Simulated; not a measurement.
**Run report: ZnSe2, geometry relaxation (part 1 of 2)**

ZnSe2 (Fm-3m, 3 atoms in the cell), computed with DFT, r2SCAN+rVV10, plane waves, PAW, no spin polarisation.

The structure was built on a prototype by a generator. The geometry comes from this level: PBEsol. Figures and captions count atoms from 1; the log counts them from 0 in places.

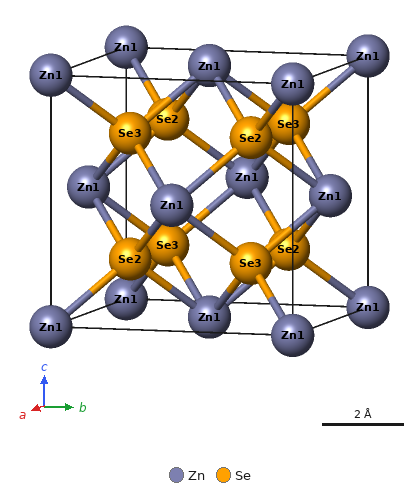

Figure 1. The structure as given in the input (ball-and-stick view of the cell 4 times as large as that of the calculation, set on its symmetry axes, seen slightly off an axis; atoms are numbered from 1 in the order of the input).

Summary:

| quantity | value |
| --- | --- |
| outcome | converged |
| space group (tolerance 0.01 Å) | Fm-3m (225) |
| electrons treated | 44 |
| free energy | −14277.9019 eV |
| Fermi energy | 9.084 eV |
| band gap | none (metallic) |
| pressure | −0.02 GPa |
| final volume | 63.31 Å³ |
| largest force (length of the vector) at the end | under 0.001 eV/Å |
| final cell | a = 4.474 Å, b = 4.474 Å, c = 4.474 Å, α = 60.00°, β = 60.00°, γ = 60.00° |
| hardware | 2 threads of Arm Neoverse V2, 24 GiB of memory available, shared host |
| wall time | 15 s (CPU time 28 s) |
| peak memory | 0.65 GiB |

The input:
```yaml
crystal:
  lattice:
    - [0.0, 3.1457822647, 3.1457822647]
    - [3.1457822647, 0.0, 3.1457822647]
    - [3.1457822647, 3.1457822647, 0.0]
  atoms:
    - { symbol: Zn, position: [0.0, 0.0, 0.0] }
    - { symbol: Se, position: [0.75, 0.75, 0.75] }
    - { symbol: Se, position: [0.25, 0.25, 0.25] }
kpoints:
  mp_grid: { grid: [6, 6, 6] }
hamiltonian:
  xc: r2scan
  dispersion: rvv10
scf:
  occupations: { method: fermi_dirac, width: 0.03 }
relax:
  f_tol: 0.01
  cell: {}
  max_steps: 120
output:
  write_density: true
  write_potential: true
  elf: true
  volumetric_format: npy
```

Launch command:
```bash
dft run input.yaml --threads 2 --pin off --max-ram 2211MiB --backend cpu --events-out ev --progress --plain --runs-dir out
```

What the program printed:
```
Engine: dft, aarch64-unknown-linux-gnu
Pseudopotentials: kind: paw
Pseudopotential: Zn, paw, valence charge 12, recommended cutoff 500 eV (meta_gga), Zn.paw
Pseudopotential: Se, paw, valence charge 16, recommended cutoff 500 eV (meta_gga), Se.paw
Functional definition: r2SCAN+rVV10
  parameter k0 = 0.174
  parameter k1 = 0.065
  parameter a1 = 4.9479
  exchange = r2scan_x(k0 = k0, k1 = k1, a1 = a1)
  correlation = r2scan_c + rvv10(11.95, 0.0093)
Crystal: 3 atoms, lattice volume = 62.261 Å³
Basis set: ecut = 500 eV, 1591 PW (Γ), exchange–correlation on 160×160×160 points (64 copies of the dense FFT grid, shifted against one another)
Bands: 27, of which v1, the nominal top of the filled ones, is band 22 counted from 1 (21 counted from 0)
Symmetry: 48 space group operations
Space group: Fm-3m (ITA 225), of the structure as read, at distance tolerance 4.0e-5 Å
k-points: 16 of 216
Non-local potential: Zn, projectors of the file, l = 0: 2, l = 1: 2, l = 2: 3, l = 3: 1
Non-local potential: Se, projectors of the file, l = 0: 2, l = 1: 2, l = 2: 3, l = 3: 1
PAW form: soft (Blöchl's): semilocal exchange-correlation on the pseudo side does not see the compensation charge
rVV10 density: all electrons in the spheres
PAW frozen core: Zn, regenerated for the run's functional (the file was generated under x = pbe(κ = 0.804, μ = 0.2195149727645171), c = pbe(β = 0.06672455060314922))
PAW frozen core: Se, regenerated for the run's functional (the file was generated under x = pbe(κ = 0.804, μ = 0.2195149727645171), c = pbe(β = 0.06672455060314922))
PAW one-centre angular grid: Zn, 590 points (default); XC on 261 of its mesh's 2673 points in the sphere
PAW one-centre angular grid: Se, 590 points (default); XC on 160 Gauss nodes
Initial density: superposition of atomic densities (neutral atoms: chi_scale 0, normalization atom), corrected by the library's trained network
Initial wavefunctions: pseudopotential atomic-orbital guess
Functional: x = r2scan, c = r2scan + rvv10(b = 11.95, C = 0.0093); τ floored in thin density (d = 2e-4 eV/Å³)
SCF iter   1: F=—  HF=-14277.895470 eV  |F-HF|=—  |Δ(HF+E_count)|=         —  Δρ=1.46e-2  dr2=6.67e-2  dr2_τ=2.67e-3  ethr=1.77e-3  ⟨swp⟩=5.8  Hψ=1864  notcnv=0
preconditioner: auto → LDOS  [metal: Δε(μ)=0.020 eV  Ē_g=11.508 eV  σ=0.030 eV  W_gap=0.16  n_scr=14 (ndim 8)  ℏωp=23.1 eV  f_vac=0.059  D(μ)=4.17/eV (n_scr^D=58)  β→1.0]
SCF iter   2: F=—  HF=-14277.939022 eV  |F-HF|=—  |Δ(HF+E_count)|=   4.36e-2  Δρ=1.36e-2  dr2=6.25e-2  dr2_τ=5.55e-4  ethr=1.51e-4  ⟨swp⟩=3.1  Hψ=1058  notcnv=0  defer=6
SCF iter   3: F=—  HF=-14277.899328 eV  |F-HF|=—  |Δ(HF+E_count)|=   3.97e-2  Δρ=3.00e-3  dr2=3.22e-3  dr2_τ=4.16e-5  ethr=1.42e-4  ⟨swp⟩=2.2  Hψ=665  notcnv=0  defer=6
SCF iter   4: F=—  HF=-14277.898025 eV  |F-HF|=—  |Δ(HF+E_count)|=   1.30e-3  Δρ=5.99e-4  dr2=3.48e-4  dr2_τ=3.26e-6  ethr=7.31e-6  ⟨swp⟩=2.0  Hψ=788  notcnv=0  defer=6
SCF iter   5: F=—  HF=-14277.897940 eV  |F-HF|=—  |Δ(HF+E_count)|=   8.56e-5  Δρ=3.44e-4  dr2=6.68e-5  dr2_τ=1.32e-6  ethr=7.91e-7  ⟨swp⟩=2.0  Hψ=780  notcnv=0  defer=6
SCF iter   6: F=—  HF=-14277.897941 eV  |F-HF|=—  |Δ(HF+E_count)|=   1.50e-6  Δρ=9.63e-5  dr2=4.55e-6  dr2_τ=1.82e-8  ethr=1.52e-7  ⟨swp⟩=3.0  Hψ=792  notcnv=0  defer=6
SCF iter   7: F=-14277.897940 eV  HF=-14277.897940 eV  |F-HF|=1.83e-8  |Δ(HF+E_count)|=   1.44e-6  Δρ=1.18e-5  dr2=9.05e-8  dr2_τ=1.05e-9  ethr=2.27e-10  ⟨swp⟩=6.6  Hψ=2759  notcnv=0
SCF 1 converged in 7 iterations: F = -14277.897940 eV  dr2 = 9.05e-8
  greatest PAW one-centre occupation: 1.000 electrons in one spin orbital (limit 2), on the Se atom at site 2 (counted from 0), in its partial waves of l = 2
relax step   1: F+E_penalty+E_count = -14277.89793972 eV  Δ(F+E_penalty+E_count) = +0.000e0 eV  max|allowed force component| = 1.060e-17 eV/Å  Δτ_max = 0.0000 Å  P = +1.244 GPa  Ω = 62.261 Å³  (7 SCF iters, dr2 threshold 1.00e-7 eV, accepted)
Crystal: 3 atoms, lattice volume = 63.871 Å³
Basis set: ecut = 500 eV, 1639 PW (Γ), exchange–correlation on 160×160×160 points (64 copies of the dense FFT grid, shifted against one another)
rVV10 density: all electrons in the spheres
Initial density: handed on by an earlier stage of this run
Initial wavefunctions: those handed on with the density
iter 1 solved again at ethr=4.15e-6 eV; its pass at ethr=3.10e-3 eV (dr2=1.83e-3 eV) is discarded
SCF iter   1: F=—  HF=-14277.891355 eV  |F-HF|=—  |Δ(HF+E_count)|=         —  Δρ=1.10e-3  dr2=1.79e-3  dr2_τ=1.94e-3  ethr=4.15e-6  ⟨swp⟩=1.8  Hψ=2165  notcnv=0
preconditioner: auto → LDOS  [metal: Δε(μ)=0.011 eV  Ē_g=11.257 eV  σ=0.030 eV  W_gap=0.09  n_scr=14 (ndim 8)  ℏωp=22.8 eV  f_vac=0.067  D(μ)=4.28/eV (n_scr^D=58)  β→1.0]
SCF iter   2: F=—  HF=-14277.900449 eV  |F-HF|=—  |Δ(HF+E_count)|=   9.09e-3  Δρ=3.82e-4  dr2=1.01e-4  dr2_τ=1.16e-5  ethr=4.07e-6  ⟨swp⟩=2.0  Hψ=704  notcnv=0
SCF iter   3: F=—  HF=-14277.900508 eV  |F-HF|=—  |Δ(HF+E_count)|=   5.92e-5  Δρ=1.53e-4  dr2=2.24e-5  dr2_τ=2.48e-7  ethr=2.29e-7  ⟨swp⟩=2.0  Hψ=785  notcnv=0
SCF iter   4: F=—  HF=-14277.900513 eV  |F-HF|=—  |Δ(HF+E_count)|=   4.46e-6  Δρ=7.42e-5  dr2=2.28e-6  dr2_τ=1.64e-7  ethr=5.09e-8  ⟨swp⟩=2.0  Hψ=786  notcnv=0
SCF iter   5: F=-14277.900511 eV  HF=-14277.900511 eV  |F-HF|=7.82e-9  |Δ(HF+E_count)|=   1.30e-6  Δρ=2.20e-5  dr2=2.57e-7  dr2_τ=7.28e-9  ethr=6.82e-10  ⟨swp⟩=8.9  Hψ=3606  notcnv=0
SCF 2 converged in 5 iterations: F = -14277.900511 eV  dr2 = 2.57e-7
relax step   2: F+E_penalty+E_count = -14277.90051147 eV  Δ(F+E_penalty+E_count) = -2.572e-3 eV  max|allowed force component| = 3.951e-17 eV/Å  Δτ_max = 0.0000 Å  P = -0.650 GPa  Ω = 63.871 Å³  energy of the carried Pulay correction = -1.970e-4 eV  (5 SCF iters, dr2 threshold 3.00e-7 eV, accepted)
Crystal: 3 atoms, lattice volume = 63.309 Å³
rVV10 density: all electrons in the spheres
iter 1 solved again at ethr=5.35e-7 eV; its pass at ethr=3.10e-3 eV (dr2=2.35e-4 eV) is discarded
SCF iter   1: F=—  HF=-14277.900676 eV  |F-HF|=—  |Δ(HF+E_count)|=         —  Δρ=3.88e-4  dr2=2.22e-4  dr2_τ=2.26e-4  ethr=5.35e-7  ⟨swp⟩=2.0  Hψ=2070  notcnv=0
preconditioner: auto → LDOS  [metal: Δε(μ)=0.012 eV  Ē_g=11.338 eV  σ=0.030 eV  W_gap=0.10  n_scr=14 (ndim 8)  ℏωp=22.9 eV  f_vac=0.066  D(μ)=4.23/eV (n_scr^D=58)  β→1.0]
SCF iter   2: F=—  HF=-14277.901751 eV  |F-HF|=—  |Δ(HF+E_count)|=   1.07e-3  Δρ=1.32e-4  dr2=1.09e-5  dr2_τ=1.45e-6  ethr=5.04e-7  ⟨swp⟩=2.0  Hψ=690  notcnv=0
SCF iter   3: F=—  HF=-14277.901759 eV  |F-HF|=—  |Δ(HF+E_count)|=   8.15e-6  Δρ=5.01e-5  dr2=2.39e-6  dr2_τ=2.80e-8  ethr=2.48e-8  ⟨swp⟩=2.0  Hψ=784  notcnv=0
SCF iter   4: F=—  HF=-14277.901759 eV  |F-HF|=—  |Δ(HF+E_count)|=   4.17e-7  Δρ=2.01e-5  dr2=1.92e-7  dr2_τ=1.45e-8  ethr=6.82e-10  ⟨swp⟩=6.2  Hψ=3008  notcnv=0
SCF iter   5: F=-14277.901759 eV  HF=-14277.901759 eV  |F-HF|=1.61e-8  |Δ(HF+E_count)|=   4.39e-8  Δρ=9.49e-6  dr2=4.28e-8  dr2_τ=5.98e-10  ethr=4.37e-10  ⟨swp⟩=8.4  Hψ=3340  notcnv=0
SCF 3 converged in 5 iterations: F = -14277.901759 eV  dr2 = 4.28e-8
relax step   3: F+E_penalty+E_count = -14277.90175910 eV  Δ(F+E_penalty+E_count) = -1.248e-3 eV  max|allowed force component| = 3.547e-17 eV/Å  Δτ_max = 0.0000 Å  P = -0.018 GPa  Ω = 63.309 Å³  energy of the carried Pulay correction = -1.288e-4 eV  (5 SCF iters, dr2 threshold 3.00e-7 eV, accepted)
rVV10 density: all electrons in the spheres
Initial wavefunctions: pseudopotential atomic-orbital guess (no wavefunctions were taken with the density)
iter 1 solved again at ethr=7.98e-8 eV; its pass at ethr=3.10e-3 eV (dr2=3.51e-5 eV) is discarded
SCF iter   1: F=—  HF=-14277.901904 eV  |F-HF|=—  |Δ(HF+E_count)|=         —  Δρ=3.71e-5  dr2=4.52e-8  dr2_τ=3.29e-8  ethr=7.98e-8  ⟨swp⟩=2.8  Hψ=2883  notcnv=0
preconditioner: auto → LDOS  [metal: Δε(μ)=0.013 eV  Ē_g=11.328 eV  σ=0.030 eV  W_gap=0.11  n_scr=14 (ndim 8)  ℏωp=22.9 eV  f_vac=0.066  D(μ)=4.24/eV (n_scr^D=58)  β→1.0]
SCF iter   2: F=—  HF=-14277.901908 eV  |F-HF|=—  |Δ(HF+E_count)|=   3.66e-6  Δρ=2.54e-5  dr2=2.31e-7  dr2_τ=1.66e-9  ethr=1.03e-10  ⟨swp⟩=3.0  Hψ=856  notcnv=0
SCF iter   3: F=—  HF=-14277.901908 eV  |F-HF|=—  |Δ(HF+E_count)|=   1.42e-7  Δρ=9.76e-6  dr2=2.91e-8  dr2_τ=3.07e-10  ethr=1.03e-10  ⟨swp⟩=2.9  Hψ=669  notcnv=0
SCF iter   4: F=—  HF=-14277.901908 eV  |F-HF|=—  |Δ(HF+E_count)|=   1.70e-8  Δρ=1.38e-6  dr2=6.35e-10  dr2_τ=1.42e-11  ethr=6.62e-11  ⟨swp⟩=2.0  Hψ=577  notcnv=0
SCF iter   5: F=—  HF=-14277.901908 eV  |F-HF|=—  |Δ(HF+E_count)|=  1.69e-10  Δρ=3.11e-7  dr2=5.10e-11  dr2_τ=2.56e-12  ethr=1.44e-12  ⟨swp⟩=2.0  Hψ=786  notcnv=0
SCF iter   6: F=-14277.901908 eV  HF=-14277.901908 eV  |F-HF|=1.82e-12  |Δ(HF+E_count)|=  2.36e-11  Δρ=7.68e-8  dr2=2.71e-12  dr2_τ=5.29e-14  ethr=1.00e-12  ⟨swp⟩=5.4  Hψ=1931  notcnv=0
SCF 4 converged in 6 iterations: F = -14277.901908 eV  dr2 = 2.71e-12
relax step   4: F+E_penalty+E_count = -14277.90190785 eV  Δ(F+E_penalty+E_count) = -1.488e-4 eV  max|allowed force component| = 4.009e-17 eV/Å  Δτ_max = 0.0000 Å  P = -0.015 GPa  Ω = 63.309 Å³  stress off target by 1.52e-2 GPa  SCF on the basis re-selected at this cell (its energy is not comparable with the rows above)  (6 SCF iters)
```

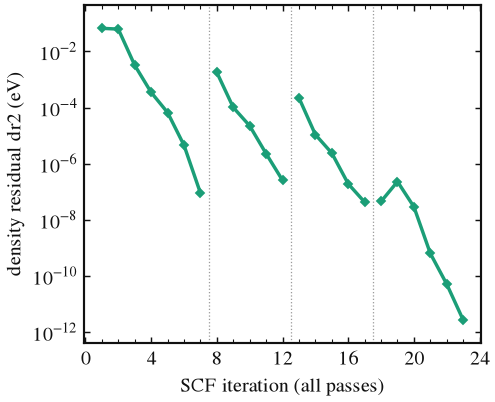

Figure 2. Convergence of the self-consistent field: density residual dr2 against the SCF iteration. The dotted lines part the SCF passes of the relaxation: geometry steps, rejected trials and re-solves on a re-selected basis. The passes take 7, 5, 5 and 6 iterations.

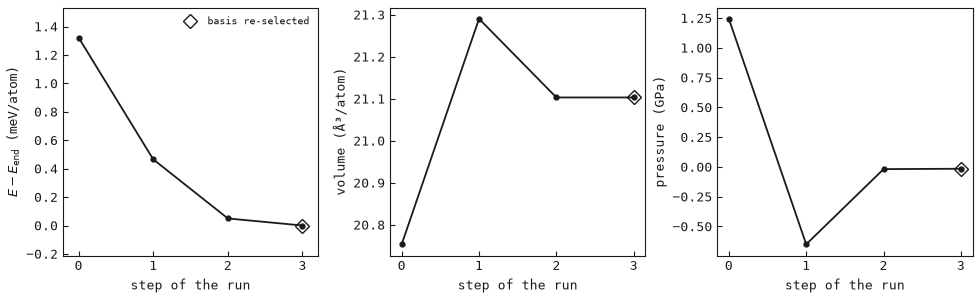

Figure 3. Progress of the relaxation, step by step (the first geometry is step 0 here and step 1 in the log).

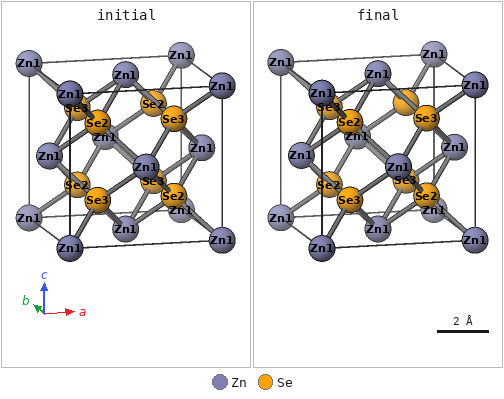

Figure 4. Before (left) and after (right) the relaxation, at one scale (ball-and-stick view of the cell 4 times as large as that of the calculation, set on its symmetry axes, seen slightly off an axis). After 2 geometry steps the energy has fallen by 1.3 meV per atom. All forces vanish by symmetry, so only the cell relaxes. The pressure goes from 1.24 to −0.02 GPa. No atom moves by more than 0.005 Å relative to the cell. Cell: a = b = c 6.292 → 6.327 Å (+0.6 %). Volume +1.7 %. Among the contacts that change: Zn1–Se2 2.724 → 2.740 Å. The space group stays Fm-3m (No. 225). A last SCF at the same geometry on a re-selected plane-wave basis shifts the energy by next to nothing (0.0 meV per atom). (Atoms are counted from 1 in the order of the input.)
